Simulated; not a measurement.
# Band-structure calculation of PtS$_{2}$

- system: PtS$_{2}$ (R-3m, 3 atoms in the cell)
- method: DFT, LDA, plane waves, PAW, no spin polarisation

The structure was built on a prototype by a generator. The geometry comes from this level: r2scan-rvv10.

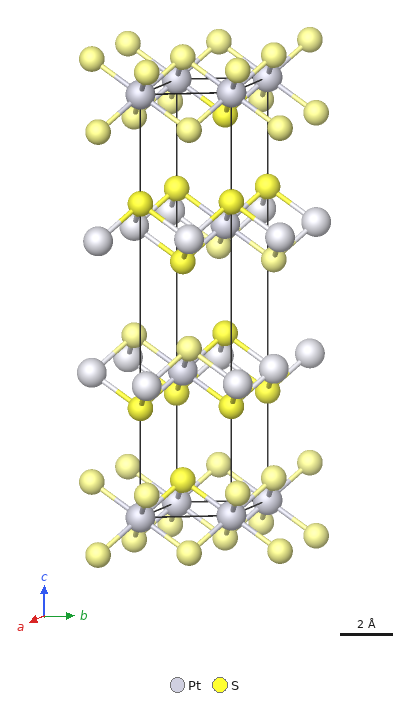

*The input geometry (ball-and-stick view of the cell 3 times as large as that of the calculation, set on its symmetry axes, seen slightly off an axis; neighbours outside the cell are drawn fainter). An atom can appear more than once, as a periodic image.*

Near neighbours in the periodic cell (some may lie outside the picture): Pt has 6 S at 2.39 Å; S has 3 Pt at 2.39 Å.

Summary

```json
{"quantity": "outcome", "value": "converged"}
{"quantity": "space group (tolerance 0.01 Å)", "value": "R-3m (166)"}
{"quantity": "electrons treated", "value": "30"}
{"quantity": "free energy", "value": "−13985.2642 eV"}
{"quantity": "Fermi energy", "value": "9.002 eV"}
{"quantity": "gap on the k-point mesh", "value": "0.93 eV"}
{"quantity": "pressure", "value": "−3.58 GPa"}
{"quantity": "largest force (length of the vector)", "value": "0.440 eV/Å"}
{"quantity": "hardware", "value": "2 threads of Arm Neoverse V1, 24 GiB of memory available, shared host"}
{"quantity": "wall time", "value": "3.1 s (CPU time 5.9 s)"}
{"quantity": "peak memory", "value": "0.34 GiB"}
```

Spin–orbit coupling is left out, which matters for Pt.

The input
```yaml
crystal:
  lattice:
    - [1.7644428793, 1.0187015713, 5.5230471123]
    - [-1.7644428793, 1.0187015713, 5.5230471123]
    - [0.0, -2.0374031427, 5.5230471123]
  atoms:
    - { symbol: Pt, position: [0.0, 0.0, 0.0] }
    - { symbol: S, position: [0.2583047974, 0.2583047974, 0.2583047974] }
    - { symbol: S, position: [0.7416952026, 0.7416952026, 0.7416952026] }
kpoints:
  mp_grid: { grid: [8, 8, 8] }
  band_path:
    path:
      - [0.0, 0.0, 0.0]
      - [0.5, 0.5, 0.5]
      - [0.8106532212, 0.1893467788, 0.5]
      - [0.5, -0.1893467788, 0.1893467788]
      - [0.5, 0.0, 0.0]
      - [0.3446733894, -0.3446733894, 0.0]
      - [0.6553266106, 0.0, 0.3446733894]
      - [0.5, 0.0, 0.5]
      - [0.192708, 0.192708, 0.367188]
      - [0.0, 0.242188, -0.242188]
      - [0.25, 0.25, -0.5]
    npoints: 1
hamiltonian:
  xc: lda
scf:
  occupations: { method: fixed }
  n_extra_bands: 4
output:
  forces: true
  stress: true
  eigenvalues: true
  write_density: true
  write_potential: true
  elf: true
  volumetric_format: npy
```

Run as:
```bash
dft run input.yaml --threads 2 --pin off --max-ram 2211MiB --backend cpu --events-out ev --progress --plain --runs-dir out
```

What the program printed
```
basis.fft_grid_basis auto: the FFT boxes are laid along the combinations [[1, -1, 0], [0, 1, 0], [0, -1, 1]] of the cell's own vectors, 3.529, 5.887 and 3.529 Å long. The dense box has 24×40×24 points. Along the cell's own vectors, as sized, it would have 40×40×40, 2.78 times as many. Of the 12 symmetry operations that the crystal satisfies within crystal.symmetry.tolerance (time reversal apart; of a slab, those that keep its plane) the dense box along the cell's own vectors carries 12, and the one as laid loses 8 of those. basis.fft_grid_basis: typed keeps the cell's own vectors: state it where this run's energies or levels are differenced outside the engine with another run's, or held beside a run that keeps those vectors. Those combinations have planes normal to reciprocal vector 3, as the cell's own vectors have. Each planar average written beside output.write_density, output.write_potential has a row for each plane of the box: 24. The volumetric files lie along those combinations, not along the cell's own vectors: a cube or XSF file states them, and fields.json those of NumPy files.
scf.n_extra_bands = 4 over 15 filled bands (N_el = 30.0): the run solves 19 bands
Engine: dft, aarch64-unknown-linux-gnu
Pseudopotentials: kind: paw
Pseudopotential: Pt, paw, valence charge 18, recommended cutoff 420 eV (normal), Pt.paw
Pseudopotential: S, paw, valence charge 6, recommended cutoff 420 eV (normal), S.paw
Functional definition: SPW92
  exchange = slater_x
  correlation = pw_c
Crystal: 3 atoms, lattice volume = 59.564 Å³
Basis set: ecut = 420 eV, 1171 PW (Γ), FFT grids on a1−a2, a2, −a2+a3
Bands: 19, of which v1, the nominal top of the filled ones, is band 15 counted from 1 (14 counted from 0)
Symmetry: 12 space group operations
Space group: R-3m (ITA 166), of the structure as read, at distance tolerance 3.9e-5 Å
k-points: 65 of 512
Non-local potential: Pt, projectors of the file, l = 0: 3, l = 1: 2, l = 2: 2, l = 3: 1
Non-local potential: S, projectors of the file, l = 0: 2, l = 1: 2, l = 2: 2
PAW form: soft (Blöchl's): semilocal exchange-correlation on the pseudo side does not see the compensation charge
PAW frozen core: Pt, regenerated for the run's functional, and the local potential with it (the file was generated under x = pbe(κ = 0.804, μ = 0.2195149727645171), c = pbe(β = 0.06672455060314922))
PAW frozen core: S, regenerated for the run's functional, and the local potential with it (the file was generated under x = pbe(κ = 0.804, μ = 0.2195149727645171), c = pbe(β = 0.06672455060314922))
PAW one-centre angular grid: Pt, 590 points (default); XC on 64 Gauss nodes
PAW one-centre angular grid: S, 110 points (default); XC on 64 Gauss nodes
Initial density: superposition of atomic densities (neutral atoms: chi_scale 0, normalization atom), corrected by the library's trained network
Initial wavefunctions: pseudopotential atomic-orbital guess
Functional: x = slater, c = lda
SCF iter   1: F=—  HF=-13985.269439 eV  |F-HF|=—  |Δ(HF+E_count)|=         —  Δρ=6.33e-3  dr2=2.91e-2  ethr=1.77e-3  ⟨swp⟩=4.9  Hψ=5449  notcnv=0  defer=129
preconditioner: auto → none  [insulator: Δε(μ)=0.912 eV  Ē_g=9.490 eV  n_scr=16 (ndim 8)  ℏωp=22.6 eV  f_vac=0.052  ε∞_Penn≈6.7]
SCF iter   2: F=—  HF=-13985.272410 eV  |F-HF|=—  |Δ(HF+E_count)|=   2.97e-3  Δρ=6.29e-3  dr2=4.33e-2  ethr=9.69e-5  ⟨swp⟩=2.9  Hψ=2370  notcnv=0  defer=130
SCF iter   3: F=—  HF=-13985.264565 eV  |F-HF|=—  |Δ(HF+E_count)|=   7.84e-3  Δρ=2.18e-3  dr2=2.27e-3  ethr=9.69e-5  ⟨swp⟩=2.2  Hψ=1845  notcnv=0  defer=130
SCF iter   4: F=—  HF=-13985.264230 eV  |F-HF|=—  |Δ(HF+E_count)|=   3.36e-4  Δρ=4.85e-4  dr2=9.41e-5  ethr=7.58e-6  ⟨swp⟩=2.5  Hψ=1919  notcnv=0  defer=130
SCF iter   5: F=—  HF=-13985.264194 eV  |F-HF|=—  |Δ(HF+E_count)|=   3.57e-5  Δρ=5.97e-5  dr2=8.95e-7  ethr=3.14e-7  ⟨swp⟩=2.0  Hψ=1790  notcnv=0  defer=15
SCF iter   6: F=-13985.264194 eV  HF=-13985.264194 eV  |F-HF|=6.14e-9  |Δ(HF+E_count)|=   5.76e-8  Δρ=1.41e-5  dr2=3.69e-8  ethr=3.33e-10  ⟨swp⟩=11.5  Hψ=9953  notcnv=0
SCF 1 converged in 6 iterations: F = -13985.264194 eV  dr2 = 3.69e-8
  greatest PAW one-centre occupation: 1.000 electrons in one spin orbital (limit 2), on the Pt atom at site 0 (counted from 0), in its partial waves of l = 0
```

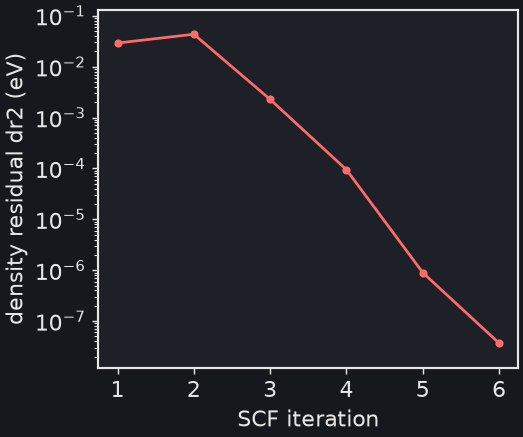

*Convergence of the self-consistent field: density residual dr2 against the SCF iteration.*

The residual falls almost steadily, with no more than small rises.

```
NSCF: frozen V_eff on 11 k-points
SCF converged after 6 iterations
Free energy (F): -13985.264194 eV
Harris-Foulkes:  -13985.264194 eV  (|F-HF|=6.14e-9)
Internal energy: -13985.264194 eV  (E = F + TS)
E sigma→0 (E₀):  -13985.264194 eV
Fermi energy:    9.002134 eV
--- Per-component energies (eV) ---
  E_band       = -362.356910
  E_kinetic    = 851.014206
  E_local      = -3436.956215  (includes V_loc(G=0)·N_el)
  E_nonlocal   = 264.415380
  E_hartree    = 1371.129810
  E_xc         = -452.543783
  E_vxc        = -477.772382  (∫ρ·V_xc dr)
  E_paw        = -10314.590614  (= ΣΔE_a)
  E_vpaw       = -305.318267  (= ΣTr[D̂ρ^β])
  E_aug_tail   = 0.000168  (compensation charges beyond the density's cutoff)
  E_ewald      = -2268.503411
  E_core_change = 0.770265  (= ΣΔE_core)
  E_smearing   = -0.000000  (= −TS)
  E_closure    = -0.000000  (closes the sum)
  Σ components = -13985.264194   (vs F -13985.264194, Δ=0.00e0)
--- Forces (eV/Å), atoms counted from 1 ---
  atom   1  Pt     0.00000000    -0.00000000     0.00000000
  atom   2  S     -0.00000000    -0.00000000     0.43999488
  atom   3  S      0.00000000     0.00000000    -0.43999488
  max |Σ_I F_I| component: 5.55e-17 eV/Å
--- Stress (GPa, compression-positive) ---
       -3.470016       0.000000       0.000000
        0.000000      -3.470016       0.000000
        0.000000       0.000000      -3.804826
  P = ⅓ Tr σ = -3.5816 GPa (-35.816 kbar)
--- Band table (eV; the first three rows and the last of 65) ---
  k-point 0: bands = ["-90.1112", "-44.2353", "-44.2353", "-44.1584", "-5.6480", "-3.0864", "2.7119", "2.9102", "2.9102", "5.6119", "5.6119", "7.4581", "8.3893", "8.3893", "8.8942", "11.7125", "11.7125", "14.2415", "14.3361"]
  k-point 1: bands = ["-90.1111", "-44.2387", "-44.2362", "-44.1580", "-5.4440", "-3.1568", "2.8752", "3.0274", "3.0361", "5.3022", "5.4716", "7.0374", "8.2785", "8.4697", "8.9821", "10.8772", "11.4497", "14.9962", "15.1670"]
  k-point 2: bands = ["-90.1110", "-44.2470", "-44.2383", "-44.1569", "-4.8923", "-3.3150", "3.0100", "3.2783", "3.6910", "4.3401", "5.3465", "6.5003", "7.8771", "8.2830", "8.5330", "10.4533", "11.1792", "14.8338", "16.3465"]
  k-point 64: bands = ["-90.1112", "-44.2353", "-44.2353", "-44.1584", "-5.4683", "-3.5005", "2.9272", "2.9272", "3.6396", "5.6152", "5.6152", "6.8894", "8.0421", "8.2453", "8.2453", "11.8565", "11.8565", "14.6215", "16.0225"]
```

File bands.tsv
```
# k_distance	band_0	band_1	band_2	band_3	band_4	band_5	band_6	band_7	band_8	band_9	band_10	band_11	band_12	band_13	band_14	band_15	band_16	band_17	band_18
# fermi_ev = 9.002134
# lock_threshold_ev = 1e-6
# [0, 0, 0] at k_distance = 0.000000
# [0.5, 0.5, 0.5] at k_distance = 0.568815
# [0.8106532212, 0.1893467788, 0.5] at k_distance = 1.675052
# [0.5, -0.1893467788, 0.1893467788] at k_distance = 2.079241
# [0.5, 0, 0] at k_distance = 2.753505
# [0.3446733894, -0.3446733894, 0] at k_distance = 3.396771
# [0.6553266106, 0, 0.3446733894] at k_distance = 3.782377
# [0.5, 0, 0.5] at k_distance = 4.335495
# [0.192708, 0.192708, 0.367188] at k_distance = 5.244041
# [0, 0.242188, -0.242188] at k_distance = 6.464602
# [0.25, 0.25, -0.5] at k_distance = 7.369083
# levels_relative_to = fermi_ev
# free_energy_ev = -13985.264194
# largest_residual_norms_ev = 9.295e-4 1.562e-4 1.874e-4 9.374e-4 6.507e-4 1.273e-3 1.331e-3 1.224e-3 1.497e-3 1.487e-3 1.543e-3 1.254e-3 1.725e-3 1.189e-3 1.265e-3 7.100e-4 1.020e-3 1.174e-3 1.465e-3
0.000000	-99.113318	-53.237470	-53.237470	-53.160577	-14.650094	-12.088572	-6.290206	-6.091970	-6.091970	-3.390184	-3.390184	-1.544040	-0.612784	-0.612784	-0.107915	2.710370	2.710370	5.239350	5.334012
0.568815	-99.113314	-53.237467	-53.237467	-53.160571	-14.470394	-12.502667	-6.074968	-6.074968	-5.362527	-3.386965	-3.386965	-2.112702	-0.960079	-0.756790	-0.756790	2.854408	2.854408	5.619374	7.020348
1.675052	-99.112813	-53.255321	-53.252273	-53.157202	-12.583092	-12.559086	-6.102382	-5.800068	-5.521595	-4.206382	-3.888493	-2.933882	-2.673042	-1.280620	-1.013165	1.495015	1.858117	6.305356	7.220075
2.079241	-99.112813	-53.255321	-53.252273	-53.157202	-12.583092	-12.559086	-6.102382	-5.800068	-5.521595	-4.206382	-3.888493	-2.933882	-2.673042	-1.280620	-1.013165	1.495015	1.858117	6.305356	7.220075
2.753505	-99.112866	-53.260764	-53.243409	-53.157551	-12.939877	-12.434415	-6.852687	-5.562330	-4.898979	-4.191279	-2.632092	-2.552175	-2.336969	-2.212725	-2.124760	2.049006	2.322586	5.821038	6.226998
3.396771	-99.112811	-53.254707	-53.253074	-53.157184	-12.567278	-12.562556	-6.061836	-5.695367	-5.674612	-4.108422	-3.946078	-2.951915	-2.746839	-1.149773	-1.134334	1.451662	1.849830	6.260305	7.785616
3.782377	-99.112811	-53.254707	-53.253074	-53.157184	-12.567278	-12.562556	-6.061836	-5.695367	-5.674612	-4.108422	-3.946078	-2.951915	-2.746839	-1.149773	-1.134334	1.451662	1.849830	6.260305	7.785616
4.335495	-99.112867	-53.260764	-53.243411	-53.157557	-12.848910	-12.512943	-7.076278	-5.509569	-4.645532	-4.366475	-2.681818	-2.627565	-2.532640	-2.195314	-1.620318	2.765707	2.815129	4.175668	5.758379
5.244041	-99.113194	-53.243802	-53.239080	-53.159752	-14.185753	-12.363195	-6.176074	-5.865786	-5.373612	-4.027061	-3.626745	-2.308410	-1.068587	-0.609679	0.047046	1.359873	2.434578	6.430885	6.813156
6.464602	-99.112881	-53.256247	-53.247185	-53.157631	-12.954790	-12.506201	-6.138583	-5.569138	-5.002774	-4.524166	-4.092639	-2.571217	-2.504558	-1.777490	-0.581085	0.932991	2.510696	6.458077	8.105516
7.369083	-99.113092	-53.249132	-53.240436	-53.159064	-13.785927	-12.482072	-6.181620	-5.701128	-4.976676	-4.597181	-3.682461	-2.631625	-1.104679	-0.817914	-0.120536	0.964121	2.368922	6.028091	7.486275
```

File rho_z.tsv
```
# z_ang	rho[e/angstrom^3]
# format = dft-planar-average/11
# lattice	1.764442879	1.018701571	5.523047112
# lattice	-1.764442879	1.018701571	5.523047112
# lattice	0.000000000	-2.037403143	5.523047112
# sites	3
# site	78	0.000000000	0.000000000	0.000000000
# site	16	0.000000000	-0.000000000	4.279888696
# site	16	0.000000000	-0.000000000	12.289252641
0.000000	9.670900e-1
0.245286	9.434288e-1
0.490571	8.719459e-1
0.735857	7.577587e-1
0.981142	6.202555e-1
1.226428	4.881904e-1
1.471714	3.854067e-1
1.716999	3.204945e-1
1.962285	2.855798e-1
2.207571	2.663573e-1
2.452856	2.539121e-1
2.698142	2.457250e-1
2.943427	2.426189e-1
3.188713	2.457250e-1
3.433999	2.539121e-1
3.679284	2.663573e-1
3.924570	2.855798e-1
4.169856	3.204945e-1
4.415141	3.854067e-1
4.660427	4.881904e-1
4.905712	6.202555e-1
5.150998	7.577587e-1
5.396284	8.719459e-1
5.641569	9.434288e-1
```

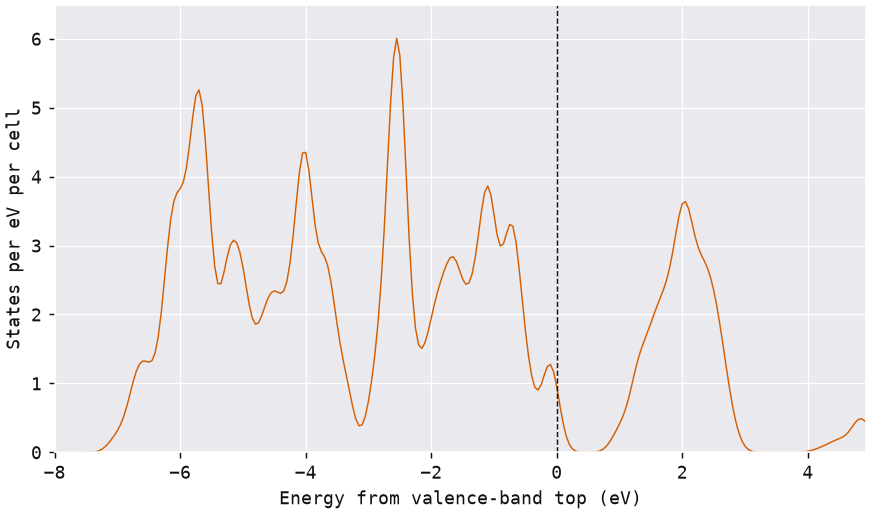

*Density of states (the curve is built from the levels of the k mesh with Gaussians 0.3 eV wide, which also blur the band edges), with energies from the valence-band top.*

There is a gap of 0.93 eV on the k-point mesh. Small ripples come from the finite k-point mesh.

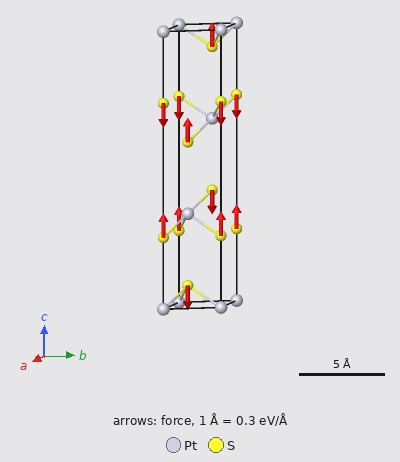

*Forces on the atoms as red arrows (ball-and-stick view of the cell 3 times as large as that of the calculation, set on its symmetry axes, seen slightly off an axis).*

The largest act on S2, S3 (0.44 eV/Å). Atoms are counted from 1 in the order of the input and aren't labelled in the picture. The geometry is not a stationary point of this energy.

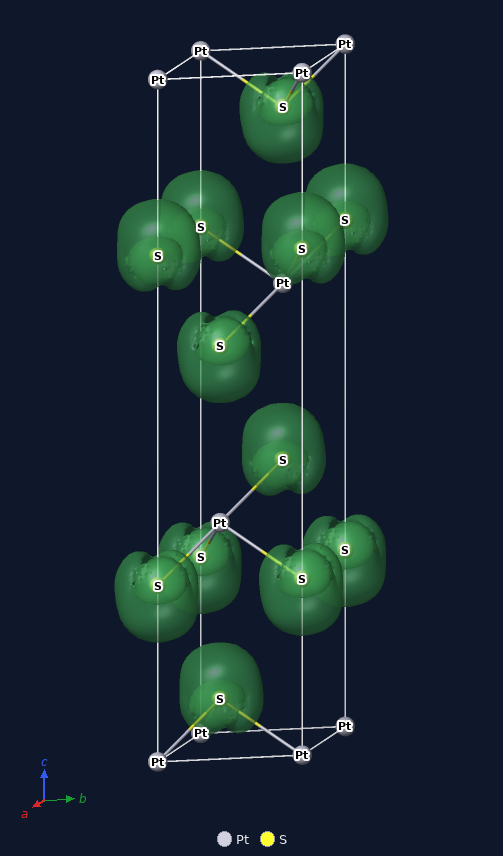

*Isosurface of the electron localisation function at 0.75 (green), seen slightly off an axis. Only the valence region is drawn (cores and ρ < 0.01 e/Å³ removed). Sticks mark near contacts. The outline is the cell set on symmetry axes.*

Values along some short contacts: Pt–S (2.39 Å): the ELF is about 0.45 at the midpoint. The plotted fields are those of the smooth pseudo-waves, so they aren't physical inside the PAW spheres.

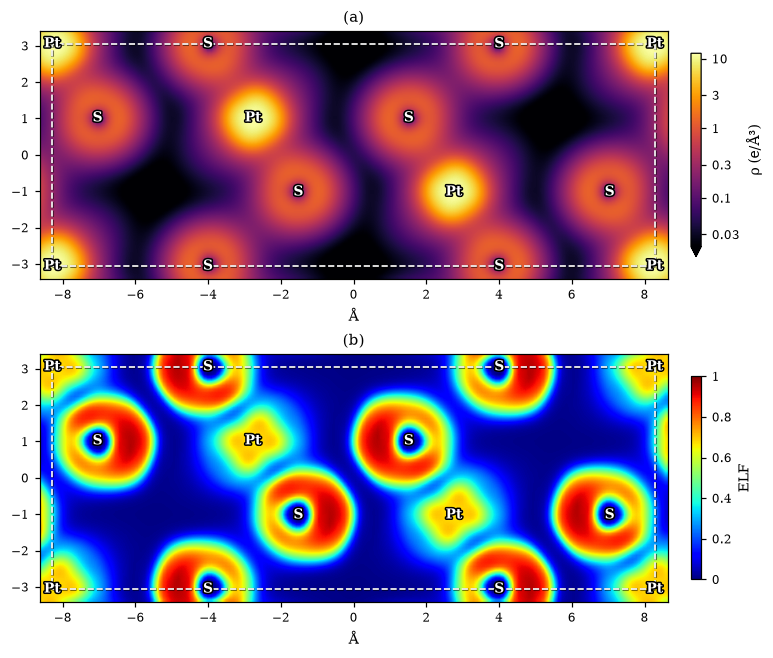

*(a) valence electron density; (b) ELF on the (110) plane of the conventional cell.*

Pt–S (2.39 Å): ρ at the midpoint is about 0.67 e/Å³; the ELF is about 0.45 at the midpoint. Away from the nuclei the density in this plane falls to 0.01 e/Å³ at its lowest. The strong features right at Pt lie inside the PAW spheres (semicore, d or f shells) and say nothing about bonding.

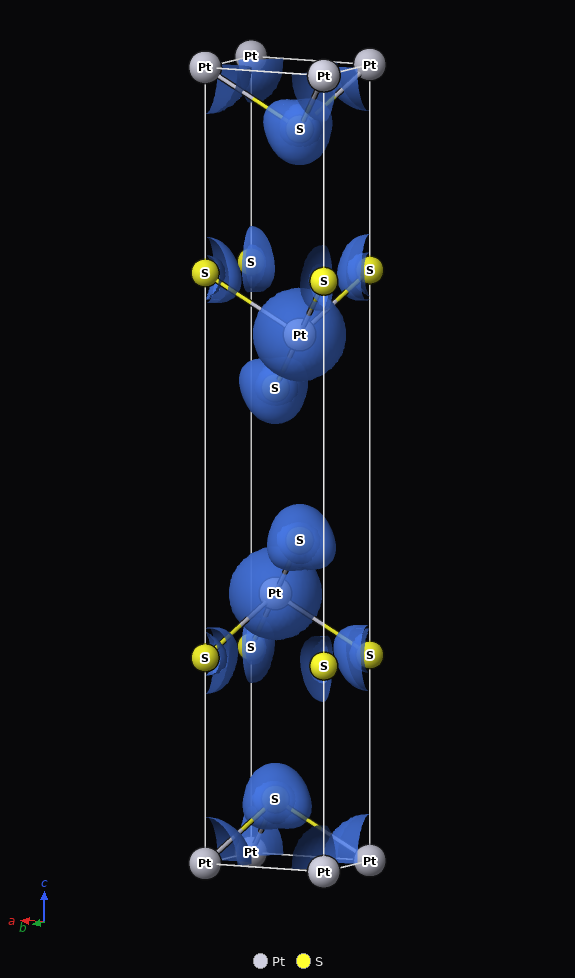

*Isosurface of the valence electron density at 1 e/Å³ (blue), seen at an oblique angle. Sticks mark near contacts. The outline is the cell set on symmetry axes.*

At this value the density breaks into separate islands; it holds about 55 % of the electrons treated as valence (semicore included). It is pinched off along the Pt–S (2.39 Å) contacts. On the grid the lowest density along these lines, outside the cores, is 0.67 e/Å³ (Pt–S, 2.39 Å).
